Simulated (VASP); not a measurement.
Geometry relaxation, with input and output: CrB (part 3 of 3)

The same run, continued: CrB (Fm-3m, 2 atoms in the cell); Kohn-Sham DFT of a periodic cell, PBEsol, VASP PAW PBE potentials, recommended (VASP 6.6.1); cutoff 600 eV, 8×8×8 k-mesh, fermi-dirac of 0.05 eV, collinear spins. The structure was built on a prototype by a generator; it need not be a known phase. The run did not end well. The settings of this run were made unusual or wrong on purpose.

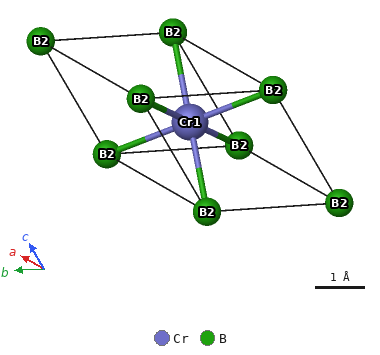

The geometry at step 1 of the log (ball-and-stick view of the cell of the calculation, seen at an oblique angle; atoms are numbered from 1 in the order of the input).

### Parts of OUTCAR, continued
```
------------------------ aborting loop EDIFF was not reached (unconverged)  ----------------------------

  FORCE on cell =-STRESS in cart. coord.  units (eV):
  Direction    XX          YY          ZZ          XY          YZ          ZX
  --------------------------------------------------------------------------------------
  -------------------------------------------------------------------------------------
  Total       -0.8329258     -0.8329258     -0.8329258      0.0000000      0.0000000      0.0000000
  in kB      -74.1817987    -74.1817987    -74.1817987      0.0000000      0.0000000      0.0000000
  external PRESSURE =     -74.1817987 kB  Pullay stress =       0.0000000 kB

 VOLUME and BASIS-vectors are now :
 -----------------------------------------------------------------------------
  energy-cutoff  :      600.00
  volume of cell :       17.99
      direct lattice vectors                 reciprocal lattice vectors
     0.000000000  2.079680000  2.079680000    -0.240421603  0.240421603  0.240421603
     2.079680000  0.000000000  2.079680000     0.240421603 -0.240421603  0.240421603
     2.079680000  2.079680000  0.000000000     0.240421603  0.240421603 -0.240421603

 POSITION                                       TOTAL-FORCE (eV/Angst)
 -----------------------------------------------------------------------------------
      2.07968      2.07968      2.07968         0.000000      0.000000     -0.000000
      0.00000      0.00000      0.00000        -0.000000     -0.000000      0.000000
 -----------------------------------------------------------------------------------
    total drift:                               -0.000000     -0.000000      0.000000

  FREE ENERGIE OF THE ION-ELECTRON SYSTEM (eV)
  ---------------------------------------------------
  free  energy   TOTEN  =       -17.4623482845 eV

  energy  without entropy=      -17.4495231724  energy(sigma->0) =      -17.45593573

--------------------------------------- Ionic step        2  -------------------------------------------

 number of electron      15.0000001 magnetization      -0.0000000

 number of electron      15.0000001 magnetization       0.0000000

 E-fermi :  10.5508     XC(G=0): -13.6571     alpha+bet :-20.0152

 val. band max:       10.4792201941   @ k =  -0.2500   0.2500   0.0000
 cond. band min:      10.5905194646   @ k =   0.5000   0.3750   0.1250
 fundamental gap:      0.1112992705
 Fermi energy:        10.5508222880

 spin component 1

 k-point     1 :       0.0000    0.0000    0.0000
  band No.  band energies     occupation
      1     -32.5264      1.00000
      2     -32.5264      1.00000
      3     -32.5264      1.00000
      4      -1.6157      1.00000
      5       9.1297      1.00000
      6       9.1297      1.00000
      7       9.1297      1.00000
      8      10.0204      0.99998
      9      10.0204      0.99998
     10      14.9872      0.00000
     11      14.9872      0.00000
     12      14.9872      0.00000
     13      17.6694      0.00000

 k-point     2 :       0.1250    0.0000    0.0000
  band No.  band energies     occupation
      1     -32.5742      1.00000
      2     -32.5318      1.00000
      3     -32.5318      1.00000
      4      -1.1961      1.00000
      5       8.6100      1.00000
      6       9.0135      1.00000
      7       9.0135      1.00000
      8       9.6963      1.00000
      9       9.6963      1.00000
     10      14.7159      0.00000
     11      15.9113      0.00000
     12      15.9113      0.00000
     13      17.6695      0.00000

 k-point     3 :       0.2500    0.0000    0.0000
  band No.  band energies     occupation
      1     -32.6885      1.00000
      2     -32.5449      1.00000
      3     -32.5449      1.00000
      4      -0.0148      1.00000
      5       7.3114      1.00000
      6       8.0114      1.00000
      7       8.0114      1.00000
      8      10.1787      0.99941
      9      10.1787      0.99941
     10      14.0801      0.00000
     11      17.6695      0.00000
     12      17.6810      0.00000
     13      17.6810      0.00000

 k-point     4 :       0.3750    0.0000    0.0000
  band No.  band energies     occupation
      1     -32.8009      1.00000
      2     -32.5581      1.00000
      3     -32.5581      1.00000
      4       1.7025      1.00000
      5       5.6363      1.00000
      6       7.1859      1.00000
      7       7.1859      1.00000
      8      10.8783      0.00143
      9      10.8783      0.00143
     10      13.4240      0.00000
     11      17.6696      0.00000
     12      19.2489      0.00000
     13      19.2489      0.00000

 k-point     5 :       0.5000    0.0000    0.0000
  band No.  band energies     occupation
      1     -32.8470      1.00000
      2     -32.5635      1.00000
      3     -32.5635      1.00000
      4       3.3386      1.00000
      5       4.0617      1.00000
      6       6.8902      1.00000
      7       6.8902      1.00000
      8      11.2049      0.00000
      9      11.2049      0.00000
     10      13.1332      0.00000
     11      17.6696      0.00000
     12      19.9318      0.00000
     13      19.9318      0.00000

 [... the levels of 18 k-points are left out ...]

 k-point    24 :      -0.3750    0.2500    0.1250
  band No.  band energies     occupation
      1     -32.8025      1.00000
      2     -32.6497      1.00000
      3     -32.5916      1.00000
      4       3.7337      1.00000
      5       4.4493      1.00000
      6       6.6238      1.00000
      7       7.4000      1.00000
      8      11.1446      0.00001
      9      11.5378      0.00000
     10      12.8086      0.00000
     11      17.2071      0.00000
     12      17.2618      0.00000
     13      17.6703      0.00000

 [... further k-points ...]

 spin component 2

 k-point     1 :       0.0000    0.0000    0.0000
  band No.  band energies     occupation
      1     -32.5264      1.00000
      2     -32.5264      1.00000
      3     -32.5264      1.00000
      4      -1.6157      1.00000
      5       9.1297      1.00000
      6       9.1297      1.00000
      7       9.1297      1.00000
      8      10.0204      0.99998
      9      10.0204      0.99998
     10      14.9872      0.00000
     11      14.9872      0.00000
     12      14.9872      0.00000
     13      17.6694      0.00000

 k-point     2 :       0.1250    0.0000    0.0000
  band No.  band energies     occupation
      1     -32.5742      1.00000
      2     -32.5318      1.00000
      3     -32.5318      1.00000
      4      -1.1961      1.00000
      5       8.6100      1.00000
      6       9.0135      1.00000
      7       9.0135      1.00000
      8       9.6963      1.00000
      9       9.6963      1.00000
     10      14.7159      0.00000
     11      15.9113      0.00000
     12      15.9113      0.00000
     13      17.6695      0.00000

 k-point     3 :       0.2500    0.0000    0.0000
  band No.  band energies     occupation
      1     -32.6885      1.00000
      2     -32.5449      1.00000
      3     -32.5449      1.00000
      4      -0.0148      1.00000
      5       7.3114      1.00000
      6       8.0114      1.00000
      7       8.0114      1.00000
      8      10.1787      0.99941
      9      10.1787      0.99941
     10      14.0801      0.00000
     11      17.6695      0.00000
     12      17.6810      0.00000
     13      17.6810      0.00000

 k-point     4 :       0.3750    0.0000    0.0000
  band No.  band energies     occupation
      1     -32.8009      1.00000
      2     -32.5581      1.00000
      3     -32.5581      1.00000
      4       1.7025      1.00000
      5       5.6363      1.00000
      6       7.1859      1.00000
      7       7.1859      1.00000
      8      10.8783      0.00143
      9      10.8783      0.00143
     10      13.4240      0.00000
     11      17.6696      0.00000
     12      19.2489      0.00000
     13      19.2489      0.00000

 k-point     5 :       0.5000    0.0000    0.0000
  band No.  band energies     occupation
      1     -32.8470      1.00000
      2     -32.5635      1.00000
      3     -32.5635      1.00000
      4       3.3386      1.00000
      5       4.0617      1.00000
      6       6.8902      1.00000
      7       6.8902      1.00000
      8      11.2049      0.00000
      9      11.2049      0.00000
     10      13.1332      0.00000
     11      17.6696      0.00000
     12      19.9318      0.00000
     13      19.9318      0.00000

 [... the levels of 18 k-points are left out ...]

 k-point    24 :      -0.3750    0.2500    0.1250
  band No.  band energies     occupation
      1     -32.8025      1.00000
      2     -32.6497      1.00000
      3     -32.5916      1.00000
      4       3.7337      1.00000
      5       4.4493      1.00000
      6       6.6238      1.00000
      7       7.4000      1.00000
      8      11.1446      0.00001
      9      11.5378      0.00000
     10      12.8086      0.00000
     11      17.2071      0.00000
     12      17.2618      0.00000
     13      17.6703      0.00000

 [... further k-points ...]

------------------------ aborting loop because EDIFF is reached ----------------------------------------

  FORCE on cell =-STRESS in cart. coord.  units (eV):
  Direction    XX          YY          ZZ          XY          YZ          ZX
  --------------------------------------------------------------------------------------
  -------------------------------------------------------------------------------------
  Total        1.0168946      1.0168946      1.0168946      0.0000000      0.0000000      0.0000000
  in kB       96.2520753     96.2520753     96.2520753      0.0000000      0.0000000      0.0000000
  external PRESSURE =      96.2520753 kB  Pullay stress =       0.0000000 kB

 VOLUME and BASIS-vectors are now :
 -----------------------------------------------------------------------------
  energy-cutoff  :      600.00
  volume of cell :       16.93
      direct lattice vectors                 reciprocal lattice vectors
     0.000000000  2.037896576  2.037896576    -0.245351018  0.245351018  0.245351018
     2.037896576  0.000000000  2.037896576     0.245351018 -0.245351018  0.245351018
     2.037896576  2.037896576  0.000000000     0.245351018  0.245351018 -0.245351018

 POSITION                                       TOTAL-FORCE (eV/Angst)
 -----------------------------------------------------------------------------------
      2.03790      2.03790      2.03790         0.000000      0.000000      0.000000
      2.03790      2.03790      0.00000        -0.000000     -0.000000     -0.000000
 -----------------------------------------------------------------------------------
    total drift:                               -0.000000     -0.000000      0.000000

  FREE ENERGIE OF THE ION-ELECTRON SYSTEM (eV)
  ---------------------------------------------------
  free  energy   TOTEN  =       -17.4579540195 eV

  energy  without entropy=      -17.4458934277  energy(sigma->0) =      -17.45192372

--------------------------------------- Ionic step        3  -------------------------------------------

 number of electron      15.0000007 magnetization      -0.0000000

 number of electron      15.0000007 magnetization       0.0000000

 Free energy of the ion-electron system (eV)
  ---------------------------------------------------
  ext. energy  EPLUGINS =         0.00000000
  ---------------------------------------------------
  free energy    TOTEN  =       -17.47429512 eV

  energy without entropy =      -17.46183411  energy(sigma->0) =      -17.46806461

------------------------ aborting loop because hard stop was set ---------------------------------------

  FORCE on cell =-STRESS in cart. coord.  units (eV):
  Direction    XX          YY          ZZ          XY          YZ          ZX
  --------------------------------------------------------------------------------------
  -------------------------------------------------------------------------------------
  Total       -0.0048834     -0.0048834     -0.0048834     -0.0000000     -0.0000000      0.0000000
  in kB       -0.4473642     -0.4473642     -0.4473642     -0.0000000     -0.0000000      0.0000000
  external PRESSURE =      -0.4473642 kB  Pullay stress =       0.0000000 kB

 VOLUME and BASIS-vectors are now :
 -----------------------------------------------------------------------------
  energy-cutoff  :      600.00
  volume of cell :       17.49
      direct lattice vectors                 reciprocal lattice vectors
     0.000000000  2.060222620  2.060222620    -0.242692219  0.242692219  0.242692219
     2.060222620  0.000000000  2.060222620     0.242692219 -0.242692219  0.242692219
     2.060222620  2.060222620  0.000000000     0.242692219  0.242692219 -0.242692219

 POSITION                                       TOTAL-FORCE (eV/Angst)
 -----------------------------------------------------------------------------------
      2.06022      2.06022      2.06022        -0.000000     -0.000000     -0.000000
      0.00000      0.00000      0.00000         0.000000      0.000000      0.000000
 -----------------------------------------------------------------------------------
    total drift:                               -0.000000     -0.000000      0.000000

  FREE ENERGIE OF THE ION-ELECTRON SYSTEM (eV)
  ---------------------------------------------------
  free  energy   TOTEN  =       -17.4742951151 eV

  energy  without entropy=      -17.4618341090  energy(sigma->0) =      -17.46806461

 total charge

# of ion       s       p       d       tot
------------------------------------------
    1        0.348   6.445   4.450  11.243
    2        0.780   1.173   0.000   1.953
--------------------------------------------------
tot          1.128   7.618   4.450  13.196

 magnetization (x)

# of ion       s       p       d       tot
------------------------------------------
    1       -0.000   0.000   0.000   0.000
    2       -0.000  -0.000   0.000  -0.000
--------------------------------------------------
tot         -0.000  -0.000   0.000   0.000
```

### CONTCAR
```
CrB
   1.00000000000000
     0.0000000000000000    2.0602226203561411    2.0602226203561411
     2.0602226203561411    0.0000000000000000    2.0602226203561411
     2.0602226203561411    2.0602226203561411    0.0000000000000000
  Cr              B
     1     1
Direct
     0.5000000000000000    0.5000000000000000    0.5000000000000000
     0.0000000000000000    0.0000000000000000    1.0000000000000000

  0.00000000E+00  0.00000000E+00  0.00000000E+00
  0.00000000E+00  0.00000000E+00  0.00000000E+00
```

### Trajectory as extended XYZ (Å, eV, eV/Å), 3 frames, from step=0 to step=2
```
2
Lattice="0.0000 2.0797 2.0797 2.0797 0.0000 2.0797 2.0797 2.0797 0.0000" Properties=species:S:1:pos:R:3:forces:R:3 step=0 energy=-17.46235
Cr    2.0797    2.0797    2.0797    0.0000   0.0000   0.0000
B     0.0000    0.0000    0.0000    0.0000   0.0000   0.0000
2
Lattice="0.0000 2.0379 2.0379 2.0379 0.0000 2.0379 2.0379 2.0379 0.0000" Properties=species:S:1:pos:R:3:forces:R:3 step=1 energy=-17.45795
Cr    2.0379    2.0379    2.0379    0.0000   0.0000   0.0000
B     2.0379    2.0379    0.0000    0.0000   0.0000   0.0000
2
Lattice="0.0000 2.0602 2.0602 2.0602 0.0000 2.0602 2.0602 2.0602 0.0000" Properties=species:S:1:pos:R:3:forces:R:3 step=2 energy=-17.47430
Cr    2.0602    2.0602    2.0602    0.0000   0.0000   0.0000
B     0.0000    0.0000    0.0000    0.0000   0.0000   0.0000
```

The run was set up as follows.

### INCAR
```
SYSTEM = CrB
  ALGO = Normal
  EDIFF = 1E-16
  EDIFFG = -0.01
  ENCUT = 600
  GGA = PS
  IBRION = 2
  ISIF = 3
  ISMEAR = -1
  ISPIN = 2
  LASPH = .True.
  LCHARG = .False.
  LMAXMIX = 4
  LORBIT = 11
  LREAL = .False.
  LWAVE = .False.
  MAGMOM = 3 0
  NELM = 97
  NSW = 30
  PREC = Accurate
  PSTRESS = 0
  SIGMA = 0.05
```

### KPOINTS
```
k-points
0
Gamma
  8 8 8
  0 0 0
```

### POSCAR
```
CrB
1.0
    0.0000000000      2.0796800000      2.0796800000
    2.0796800000      0.0000000000      2.0796800000
    2.0796800000      2.0796800000      0.0000000000
Cr B
1 1
Direct
    0.5000000000      0.5000000000      0.5000000000
    0.0000000000      0.0000000000      0.0000000000
```

Launch command:
```bash
cat potpaw_PBE.64/Cr_pv/POTCAR potpaw_PBE.64/B/POTCAR > POTCAR
mpirun -np 1 vasp_std > vasp.out
```

### What the run reported

```tsv
quantity	value
outcome	stopped at the time limit
space group (tolerance 0.01 Å)	Fm-3m (225)
final volume	17.49 Å³
final cell	a = 2.914 Å, b = 2.914 Å, c = 2.914 Å, α = 60.00°, β = 60.00°, γ = 60.00°
hardware	1 thread of AMD EPYC (Zen 3), 64 GiB of memory available, shared host
wall time	5 min
peak memory	0.13 GiB
```

### Diagnosis

Some settings of this run were drawn to be unusual or wrong (NELM set to 97; NSW set to 30; EDIFF set to 1e-16). The run was cut off by its time limit, so the output is incomplete.
